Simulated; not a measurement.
The coordinates of a crystal:

```xyz
1
Lattice="2.5515 0.0000 0.0000 0.0000 2.5515 0.0000 0.0000 0.0000 2.5515" Properties=species:S:1:pos:R:3 pbc="T T T"
Ir    0.0000    0.0000    0.0000
```

Question: Work out the structure from the coordinates.

Answer: The element is iridium. The structure has Pm-3m (No. 221) symmetry and a primitive cubic lattice. Prototype: simple cubic (α-Po type). The cell holds one atom. Ir bonds to six Ir in an octahedral arrangement at 2.55 Å. The bonds build a three-dimensional framework.

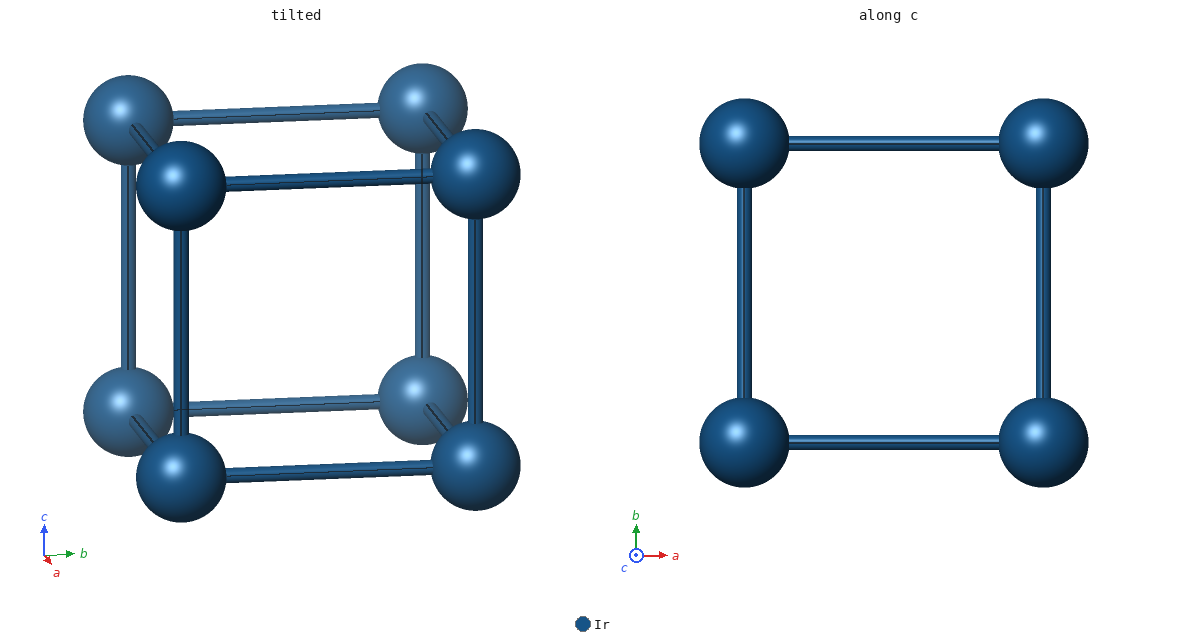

View slightly off an axis and along the c axis, drawn as a ball-and-stick model. Atoms at the boundary of the conventional unit cell (the box) are drawn once for each face, edge or corner they touch.

It derives from a textbook structure type filled with this element (whether it is the usual form wasn't checked). What is shown is the relaxed result from the program, DFT r2SCAN, scalar-relativistic, plane waves, PAW.

The r2SCAN cell relaxation behind this needed 40 s of wall time on one thread (processor not recorded). The program was a development build.
